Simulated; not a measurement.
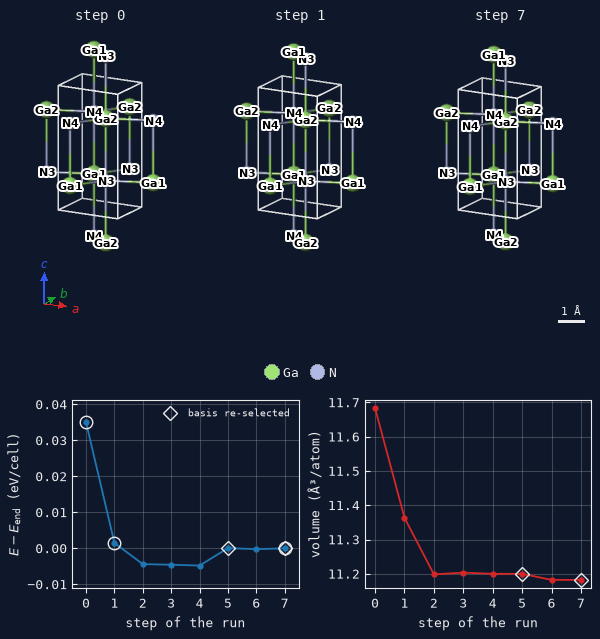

Frames of a relaxation of solid GaN (built on the h-MgO (five-fold) type), marked on the history of the run. The picture is a ball-and-stick view of the cell of the calculation, seen slightly off an axis.

Method: DFT, PBEsol, plane waves, PAW.

Input file:
```yaml
crystal:
  lattice:
    - [3.3251632008, 0.0, 0.0]
    - [-1.6625816004, 2.8796758036, 0.0]
    - [0.0, 0.0, 4.8805743234]
  atoms:
    - { symbol: Ga, position: [0.3333333333, 0.6666666667, 0.25] }
    - { symbol: Ga, position: [0.6666666667, 0.3333333333, 0.75] }
    - { symbol: "N", position: [0.6666666667, 0.3333333333, 0.25] }
    - { symbol: "N", position: [0.3333333333, 0.6666666667, 0.75] }
kpoints:
  mp_grid: { grid: [12, 12, 6] }
hamiltonian:
  xc: pbesol
scf:
  occupations: { method: fermi_dirac, width: 0.02 }
relax:
  f_tol: 0.005
  cell: {}
```

Run as
```bash
dft run input.yaml --threads 2 --pin off --max-ram 2211MiB --backend cpu --events-out ev --progress --plain --runs-dir out
```

> What happens along the run?

After 5 accepted moves (7 points after the start) the energy has fallen by 35.0 meV per cell of the calculation. All forces vanish by symmetry, so only the cell relaxes. Pressure: −5.83 GPa at the start and 0.00 GPa at the end. At 2 points the geometry stayed and the basis and grid were re-selected for the new cell (energy shift of 4.9 meV per cell of the calculation at most each time). The atoms keep their places relative to the cell (all moves are under 0.005 Å). The volume changes by −4.3 %, with a = b 3.325 → 3.307 Å (−0.5 %), c 4.881 → 4.723 Å (−3.2 %). Some distances before and after: Ga1–N4 2.440 → 2.361 Å, Ga1–N3 1.920 → 1.909 Å. The space group stays P6_3/mmc (No. 194). Energy changes below include the shifts from bases selected anew. From step 0 to 1: volume −2.7 %, energy −33.5 meV per cell of the calculation. From step 1 to 7: volume −1.6 %, energy −1.5 meV per cell of the calculation.

Timing: the PBEsol relaxation behind this (4 atoms in its input) took 25 s (wall time) on 2 threads of Arm Neoverse N1, with a peak memory of 0.37 GiB. The host was shared, and the program was a development build.
